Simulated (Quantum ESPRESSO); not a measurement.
Sr$_{2}$O: relaxation of cell and atoms (part 2 of 2)

Sr$_{2}$O (P6₃/mmc, 6 atoms in the cell); Kohn-Sham DFT of a periodic cell, LDA, SPMS 1.0 PBE, no spin polarisation (Quantum ESPRESSO 7.5); cutoff 952.4 eV, 4×4×3 k-mesh, fermi-dirac of 0.1 eV. The structure was made by a generator; it need not be a known phase.

Geometry of the input (Å; fractional positions):
```
4.2757  0.0000  0.0000
-2.1379  3.7029  0.0000
0.0000  0.0000  5.8038
Sr 0.6667  0.3333  0.2500
Sr 0.3333  0.6667  0.7500
Sr 0.0000  0.0000  0.0000
Sr 0.0000  0.0000  0.5000
O  0.0000  0.0000  0.2500
O  0.0000  0.0000  0.7500
```

What the program printed, continued
```
          total   stress  (Ry/bohr**3)                   (kbar)     P=     1526.85
   0.00226257   0.00000000   0.00000000          332.84        0.00        0.00
   0.00000000   0.00226257   0.00000000            0.00      332.84        0.00
   0.00000000   0.00000000   0.02661283            0.00        0.00     3914.88

     BFGS Geometry Optimization
     Energy error            =      1.2E-01 Ry
     Gradient error          =      2.6E-23 Ry/Bohr
     Cell gradient error     =      3.9E+03 kbar

     number of scf cycles    =   1
     number of bfgs steps    =   0

     enthalpy           new  =    -339.8901298081 Ry

     new trust radius        =       0.5000000000 bohr
     new conv_thr            =       0.0000000012 Ry

     new unit-cell volume =    694.05605 a.u.^3 (   102.84850 Ang^3 )
     density =      6.17529 g/cm^3

CELL_PARAMETERS (angstrom)
   4.312236821   0.000000000   0.000000000
  -2.156118410   3.734506633   0.000000000
   0.000000000   0.000000000   6.386488078

ATOMIC_POSITIONS (angstrom)
Sr               2.1561184319        1.2448355318        1.5966220196
Sr              -0.0000000216        2.4896711008        4.7898660587
Sr               0.0000000000        0.0000000000        0.0000000000
Sr               0.0000000000        0.0000000000        3.1932440391
O                0.0000000000        0.0000000000        1.5966220196
O               -0.0000000000       -0.0000000000        4.7898660587

     NEW-OLD atomic charge density approx. for the potential
     New effective cutoffs (rho, wfc):  274.33   68.81

     Check: negative core charge=   -0.000008

     Self-consistent Calculation

     iteration #  1     ecut=    70.00 Ry     beta= 0.50
     Davidson diagonalization with overlap
     ethr =  1.00E-06,  avg # of iterations = 15.1

     total energy              =    -341.21562135 Ry
     estimated scf accuracy    <       0.02243887 Ry

[... 90 further cycles ...]
     iteration #  3     ecut=    70.00 Ry     beta= 0.50
     Davidson diagonalization with overlap
     ethr =  1.81E-03,  avg # of iterations =  2.2

     total energy              =    -343.16825444 Ry
     estimated scf accuracy    <       0.02227441 Ry

     iteration #  4     ecut=    70.00 Ry     beta= 0.50
     Davidson diagonalization with overlap
     ethr =  4.28E-05,  avg # of iterations =  5.9

     total energy              =    -343.17236835 Ry
     estimated scf accuracy    <       0.00217011 Ry

     iteration #  5     ecut=    70.00 Ry     beta= 0.50
     Davidson diagonalization with overlap
     ethr =  4.17E-06,  avg # of iterations =  5.4

     total energy              =    -343.17253880 Ry
     estimated scf accuracy    <       0.00032297 Ry

     iteration #  6     ecut=    70.00 Ry     beta= 0.50
     Davidson diagonalization with overlap
     ethr =  6.21E-07,  avg # of iterations =  4.2

     total energy              =    -343.17261838 Ry
     estimated scf accuracy    <       0.00015488 Ry

     iteration #  7     ecut=    70.00 Ry     beta= 0.50
     Davidson diagonalization with overlap
     ethr =  2.98E-07,  avg # of iterations =  2.4

     total energy              =    -343.17265188 Ry
     estimated scf accuracy    <       0.00000243 Ry

     iteration #  8     ecut=    70.00 Ry     beta= 0.50
     Davidson diagonalization with overlap
     ethr =  4.68E-09,  avg # of iterations =  3.6

     total energy              =    -343.17265234 Ry
     estimated scf accuracy    <       0.00000029 Ry

     iteration #  9     ecut=    70.00 Ry     beta= 0.50
     Davidson diagonalization with overlap
     ethr =  5.48E-10,  avg # of iterations =  2.9

     total energy              =    -343.17265239 Ry
     estimated scf accuracy    <          8.8E-09 Ry

     iteration # 10     ecut=    70.00 Ry     beta= 0.50
     Davidson diagonalization with overlap
     ethr =  1.69E-11,  avg # of iterations =  3.9

     total energy              =    -343.17265239 Ry
     estimated scf accuracy    <          1.2E-10 Ry

     iteration # 11     ecut=    70.00 Ry     beta= 0.50
     Davidson diagonalization with overlap
     ethr =  2.38E-13,  avg # of iterations =  3.9

     total energy              =    -343.17265239 Ry
     estimated scf accuracy    <          1.3E-11 Ry

     iteration # 12     ecut=    70.00 Ry     beta= 0.50
     Davidson diagonalization with overlap
     ethr =  1.00E-13,  avg # of iterations =  2.0

     End of self-consistent calculation

          k = 0.0000 0.0000 0.0000 (  9357 PWs)   bands (ev):

   -26.2310 -26.1889 -25.4482 -25.4167 -10.7297  -9.1567  -8.9078  -8.5255
    -8.4259  -8.4259  -8.2996  -8.2996  -7.6818  -7.6818  -7.5751  -7.5509
    -7.5509  -5.4125   4.4174   4.5098   4.5098   4.9347   4.9347   6.3008
     7.0510   7.9476  10.0918  10.2879  10.2879  11.8025  11.8025  11.8638
    12.6462  13.1571  13.1575  13.2802

          k =-0.0000-0.0000 0.1609 (  9428 PWs)   bands (ev):

   -26.2208 -26.1998 -25.4399 -25.4242 -10.5059  -9.8777  -8.5830  -8.5263
    -8.3981  -8.3981  -8.3357  -8.3357  -7.6446  -7.6446  -7.5799  -7.5799
    -6.9685  -5.9162   4.6082   4.6082   4.8200   4.8200   5.0440   6.2719
     6.6781   7.3658  10.5498  10.5498  10.6614  11.2336  11.2336  11.4513
    13.3377  13.3377  13.4964  13.4964

          k = 0.0000 0.2887 0.0000 (  9353 PWs)   bands (ev):

   -26.2034 -26.1787 -25.4415 -25.4317 -11.0217  -9.7757  -8.7905  -8.6625
    -8.5169  -8.3348  -8.1261  -7.8243  -7.7608  -7.7078  -7.5500  -7.5136
    -7.4862  -5.3483   4.3344   4.3814   4.8032   4.8335   5.2418   6.9820
     7.4078   8.5430  10.0337  10.1858  10.7412  11.1798  11.7321  11.9880
    12.5323  12.5521  13.6157  13.9616

          k = 0.0000 0.2887 0.1609 (  9341 PWs)   bands (ev):

   -26.1973 -26.1850 -25.4389 -25.4341 -10.8088 -10.2426  -8.6794  -8.6194
    -8.4787  -8.3894  -8.1435  -8.0212  -7.6501  -7.5908  -7.5632  -7.5548
    -6.8973  -5.8531   4.4783   4.6894   4.9267   4.9732   5.1302   6.2676
     7.6314   8.1471  10.1225  10.1713  10.9918  11.5585  11.6624  11.9819
    12.5939  12.9856  13.3225  13.7424

          k =-0.0000-0.5773-0.0000 (  9360 PWs)   bands (ev):

   -26.1734 -26.1696 -25.4481 -25.4347 -11.2625 -10.1255  -8.8590  -8.5972
    -8.4879  -8.3717  -8.0861  -8.0306  -7.7334  -7.5940  -7.4843  -7.4592
    -7.2471  -5.2799   4.2530   4.4167   4.8971   5.1837   5.5774   6.9296
     8.4651   8.8996   9.4260  10.4457  10.8933  11.1635  11.7135  12.0882
    12.1472  13.5918  13.7460  13.9027

          k =-0.0000-0.5773 0.1609 (  9348 PWs)   bands (ev):

   -26.1724 -26.1705 -25.4448 -25.4381 -11.0549 -10.5205  -8.7886  -8.6222
    -8.5513  -8.4417  -7.9402  -7.8589  -7.6574  -7.6087  -7.5830  -7.5361
    -6.7534  -5.7790   4.5272   4.7644   4.9046   5.2721   5.4678   6.2207
     8.5739   8.7689   9.7017  10.1275  11.1941  11.3532  11.3996  11.8118
    12.5304  12.9072  13.8460  14.0339

          k = 0.2500 0.4330 0.0000 (  9349 PWs)   bands (ev):

   -26.1743 -26.1687 -25.4480 -25.4347 -11.2546 -10.1102  -8.7571  -8.6454
    -8.6169  -8.5594  -7.9940  -7.7770  -7.7279  -7.6388  -7.5359  -7.5337
    -7.1840  -5.2761   4.2589   4.4980   4.7459   5.3145   5.5267   6.9350
     8.6670   9.1266   9.3986   9.7468  10.9001  11.2409  11.5050  11.5668
    12.2707  13.5249  13.6975  14.0643

          k = 0.2500 0.4330 0.1609 (  9366 PWs)   bands (ev):

   -26.1729 -26.1701 -25.4447 -25.4381 -11.0465 -10.5097  -8.7759  -8.7274
    -8.5216  -8.4633  -7.9022  -7.8407  -7.7567  -7.6366  -7.5171  -7.4744
    -6.7416  -5.7742   4.5772   4.7111   4.9089   5.3197   5.4358   6.2279
     8.8014   9.0345   9.4985   9.6634  10.7736  11.0096  11.6800  12.2885
    12.4492  12.4633  13.8108  14.0994

     the Fermi energy is     9.2526 ev

!    total energy              =    -343.17265239 Ry
     estimated scf accuracy    <          2.2E-12 Ry
     smearing contrib. (-TS)   =      -0.00547547 Ry
     internal energy E=F+TS    =    -343.16717692 Ry

     The total energy is F=E-TS. E is the sum of the following terms:
     one-electron contribution =    -103.10094423 Ry
     hartree contribution      =      73.96228381 Ry
     xc contribution           =     -85.12786833 Ry
     ewald contribution        =    -228.90064818 Ry

     convergence has been achieved in  12 iterations

     Forces acting on atoms (cartesian axes, Ry/au):

     atom    1 type  1   force =     0.00000000    0.00000000   -0.00000000
     atom    2 type  1   force =    -0.00000000   -0.00000000   -0.00000000
     atom    3 type  1   force =    -0.00000000   -0.00000000    0.00000000
     atom    4 type  1   force =    -0.00000000   -0.00000000   -0.00000000
     atom    5 type  2   force =    -0.00000000   -0.00000000    0.00000000
     atom    6 type  2   force =     0.00000000   -0.00000000   -0.00000000

     Total force =     0.000000     Total SCF correction =     0.000000

     Computing stress (Cartesian axis) and pressure

          total   stress  (Ry/bohr**3)                   (kbar)     P=      109.23
   0.00024122   0.00000000  -0.00000000           35.48        0.00       -0.00
   0.00000000   0.00024122  -0.00000000            0.00       35.48       -0.00
  -0.00000000  -0.00000000   0.00174510           -0.00       -0.00      256.71

=------------------------------------------------------------------------------=
   JOB DONE.
=------------------------------------------------------------------------------=
```

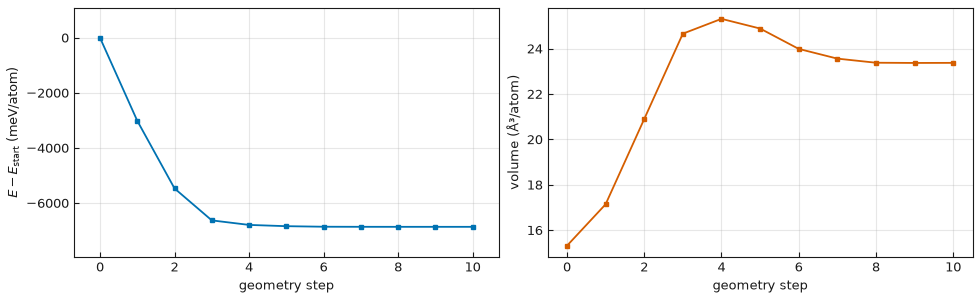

Fig. 1: Progress of the relaxation, step by step (steps are counted from 0).

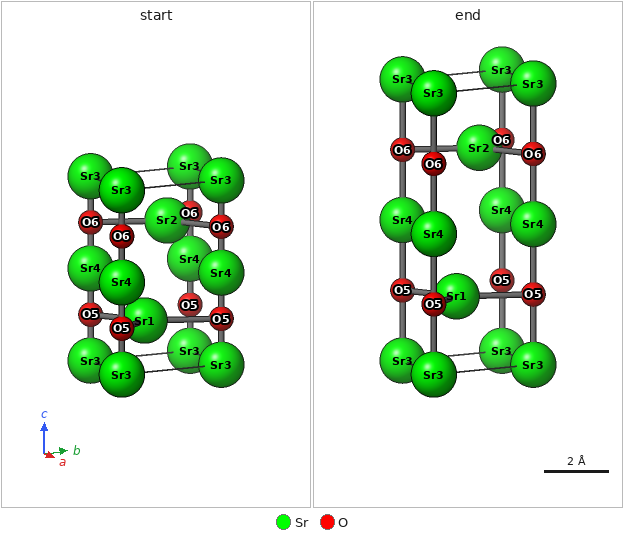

Fig. 2: Before (left) and after (right) the relaxation, at one scale (ball-and-stick view of the cell of the calculation, seen slightly off an axis). No atom moves by more than 0.005 Å relative to the cell. Cell: a = b stay at 4.276 Å, c 5.804 → 8.856 Å (+52.6 %). Volume +52.6 %. Among the contacts that change: Sr3–O5 1.451 → 2.214 Å. The space group stays P6_3/mmc (No. 194). After 10 geometry steps the energy has fallen by 6863 meV per atom. All forces vanish by symmetry, so only the cell relaxes. (Atoms are counted from 1 in the order of the input.)

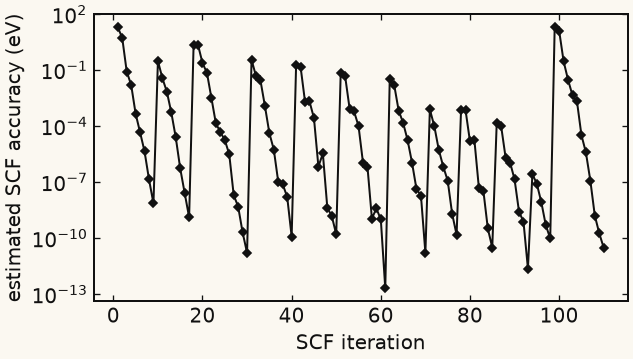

Fig. 3: Convergence of the self-consistent field: estimated SCF accuracy against the iteration. The field takes 110 iterations in all.

Results in brief

| quantity | value |
| --- | --- |
| outcome | converged |
| space group (tolerance 0.01 Å) | P6₃/mmc (194) |
| electrons treated | 52 |
| free energy | −4669.1018 eV |
| Fermi energy | 9.253 eV |
| gap on the k-point mesh | 0.27 eV |
| pressure | 10.92 GPa |
| final volume | 140.24 Å³ |
| largest force (length of the vector) at the end | under 0.001 eV/Å |
| final cell | a = 4.276 Å, b = 4.276 Å, c = 8.856 Å, α = 90.00°, β = 90.00°, γ = 120.00° |
| hardware | 1 thread of Intel Xeon @ 2.90GHz (Ice Lake), 16 GiB of memory available, shared host |
| wall time | 4.3 min |
| peak memory | 0.16 GiB |

Further notes kept with the run: potentials made for another functional. Points of doubt noted for this run: potentials made for another functional.
